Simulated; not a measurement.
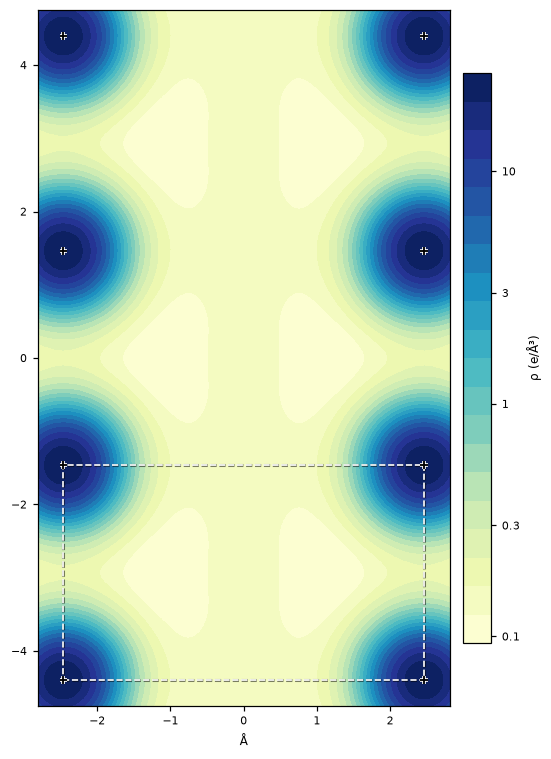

The valence pseudo-density on a plane through atoms (crosses mark nuclei in the plane).

Theory: DFT, LDA (PW92), plane waves (420 eV) with PAW, scalar-relativistic.

Candidates:
A. Pb, a = 3.97 Å, b = 3.97 Å, c = 3.97 Å, α = 90.00°, β = 90.00°, γ = 90.00°. Space group Im-3m; set up as Pb, bcc; a generated structure, not necessarily the stable one; changed on purpose from its base cell (volume × 1.08); computed pressure about −3 GPa in this cell.
B. Re, a = 2.74 Å, b = 2.74 Å, c = 8.82 Å, α = 90.00°, β = 90.00°, γ = 120.00°. Space group P6₃/mmc; set up as Re, dhcp; a generated structure, not necessarily the stable one; a base cell at its own volume; computed without spin polarisation.
C. Cd, a = 4.93 Å, b = 4.93 Å, c = 2.93 Å, α = 90.00°, β = 90.00°, γ = 120.00°. Space group P6/mmm; set up as Cd, omega (AlB2-type); a generated structure, not necessarily the stable one.

Question: Which candidate gave the map?

Answer: Candidate C: Cd on the (100) plane of the conventional cell, which holds Cd. Cd–Cd (2.93 Å): ρ is about 0.21 e/Å³ halfway.

Cost: 3 timed runs behind this took 0.96 to 6.5 s of wall time each, on 2 threads (processor not recorded). The program was a development build.
